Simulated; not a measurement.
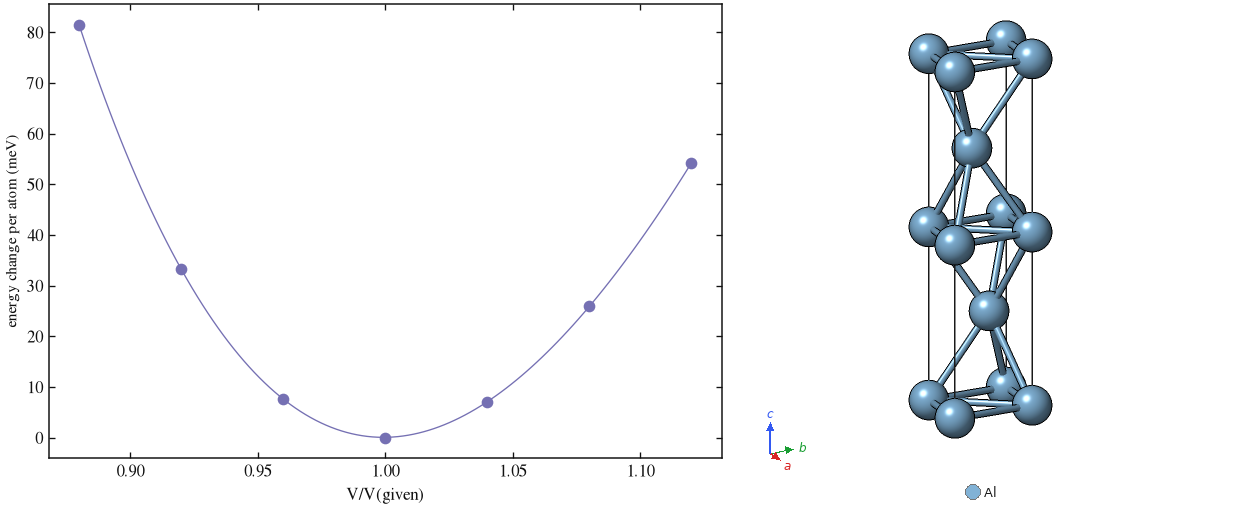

The picture above shows the energy change per atom against V/V(given) for Al, space group P6_3/mmc (No. 194). The conventional cell is drawn beside the plot.

Structure:
```
Al
1.0
     2.82306    0.00000    0.00000
    -1.41153    2.44484    0.00000
     0.00000    0.00000    9.25458
Al
4
Direct
  0.00000 0.00000 0.00000
  0.00000 0.00000 0.50000
  0.33333 0.66667 0.25000
  0.66667 0.33333 0.75000
```

Method: plane-wave DFT, scalar-relativistic PAW made under PBE with cores redone for the functional, no dispersion; the given relaxed cell is scaled uniformly, energy at zero smearing counts from the unscaled cell, pressure at the given Fermi-Dirac smearing is positive in compression. Level: r2SCAN, no spin polarisation.

wave cutoff 500 eV; smearing width 0.1 eV; k mesh 14×14×4.

V(given) is 15.97 Å³/atom.

Question: What equilibrium volume and bulk modulus follow from the curve?

Answer: A third-order Birch–Murnaghan fit gives V0 = 15.96 Å³/atom, B0 = 91.4 GPa and B′ = 4.4.

Timing: 7 timed runs behind this (r2SCAN equation of state; inputs of 4 atoms) took 11 to 16 s of wall time each (median 13 s), on one thread of Intel Xeon Platinum 8259CL (Skylake/Cascade Lake). The hosts were shared with other jobs. The program was a development build.
